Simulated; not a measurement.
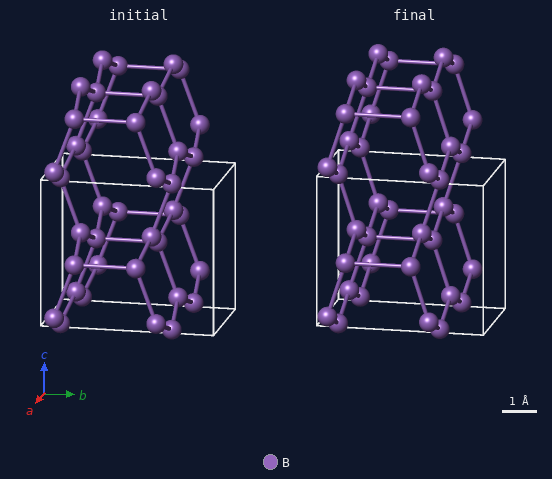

The structure of a crystal of B (a generated structure, set up in Imm2) before (left) and after (right) a relaxation, at one scale.

A ball-and-stick model of the conventional cell (2 times the calculation's cell), repeated 2 × 1 × 2 with one cell outlined, seen slightly off an axis. Lengths and directions refer to the drawn axes.

These are results of an electronic-structure code, DFT PBE, scalar-relativistic, plane waves, PAW, not measurements.

Input file:
```yaml
crystal:
  lattice:
    - [-1.5522191749, 2.6333783926, 2.2512744271]
    - [1.5522191749, -2.6333783926, 2.2512744271]
    - [1.5522191749, 2.6333783926, -2.2512744271]
  atoms:
    - { symbol: B, position: [0.0436658607, 0.2485189419, 0.7951469187] }
    - { symbol: B, position: [0.4533720232, 0.2485189419, 0.2048530813] }
    - { symbol: B, position: [0.2978349758, 0.6201976756, 0.6776373003] }
    - { symbol: B, position: [0.9425603753, 0.6201976756, 0.3223626997] }
basis:
  ecutwfc: 420
kpoints:
  mp_grid: { grid: [18, 18, 18] }
hamiltonian:
  xc: pbe
scf:
  occupations: { method: gaussian, width: 0.1 }
output:
  forces: true
  stress: true
  eigenvalues: true
relax:
  adjacent_minimum: "off"
  f_tol: 0.01
  max_steps: 80
  cell: { stress_tol: 0.05 }
```

Launched with:
```bash
dft run input.yaml --threads 1 --pin off --max-ram 2560MiB --backend cpu --events-out ev --progress --plain --runs-dir out
```

> What changed between the two?

The largest moves relative to the cell, 0.093 Å, are those of B3 and B4. B4 goes roughly along [0 −3 −1]. The drawn cell changes as follows: a 3.104 → 3.094 Å (−0.3 %), b 5.267 → 5.076 Å (−3.6 %), c 4.503 → 4.605 Å (+2.3 %); the volume changes by −1.8 %. Some distances before and after: B3–B4 1.871 → 1.987 Å, B1–B3 1.784 → 1.769 Å, B1–B4 1.662 → 1.667 Å. Bond angles that change, for instance: B2–B3–B4 94.9° → 90.0°, B1–B3–B2 107.2° → 110.7°, B1–B3–B4 110.3° → 108.2°. The space group (tolerance 0.01 Å) goes from Imm2 (No. 44) to Imma (No. 74). Over 9 accepted moves (13 points after the start) the energy falls by 1.9 meV per atom. The largest force component goes from 0.038 to 0.00047 eV/Å. The pressure goes from −0.21 to 0.00 GPa. The line search rejected the trial steps at points 3, 6 of the run, counted from 0. The SCF was repeated twice at an unchanged geometry on a basis and grid sized afresh for the cell, which shifted the energy by less than 0.05 meV per atom at most. Cost: 16 min on 1 thread of Arm Neoverse N1, with other jobs on the host, peak memory 0.73 GiB.
